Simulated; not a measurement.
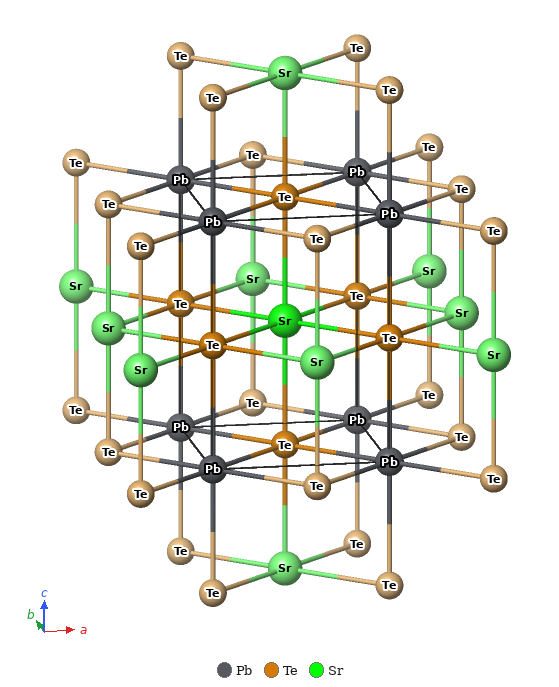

This ball-and-stick model is shown slightly off an axis. The wireframe shows the conventional unit cell. Periodic images bonded to atoms of the box are shown as well, in fainter colours.

SrTe$_{2}$Pb, space group P4/mmm (No. 123), a = 4.913 Å, b = 4.913 Å, c = 6.980 Å, α = 90.00°, β = 90.00°, γ = 90.00°. The model was built from a structure type filled with these elements by a generator (whether the compound takes this form wasn't checked). The cell was then strained or its atoms displaced on purpose. It was the input of a calculation with the program.

This one geometry was computed with an electronic-structure code (DFT, plane waves, PAW) at three levels of theory: r2SCAN, HSE06 and PBE. It was relaxed with r2SCAN and then strained.

**How does the band gap change with the level of theory?**

PBE: a gap of 1.13 eV, indirect; r2SCAN: a gap of 1.46 eV, indirect; HSE06: a gap of 1.63 eV, indirect.

**Collect the results in a table.**

| level | cutoff (eV) | k-mesh of the run's cell | gap (eV) | pressure (GPa) |
| --- | --- | --- | --- | --- |
| r2SCAN | 500 | 6×6×4 | 1.46 | -4.0 |
| HSE06 | 420 | 4×4×4 | 1.63 | -4.1 |
| PBE | 420 | 6×6×4 | 1.13 | -3.5 |

Gaps are taken on the k-mesh, the band path or extra points of each run.

Wall-clock times with 4 atoms in the input: PBE single point, 3.4 s; r2SCAN single point, 7.1 s; HSE06 single point, 96 s. They ran on 4 threads (processor not recorded). Each time covers all that its run computed. The program was a development build.
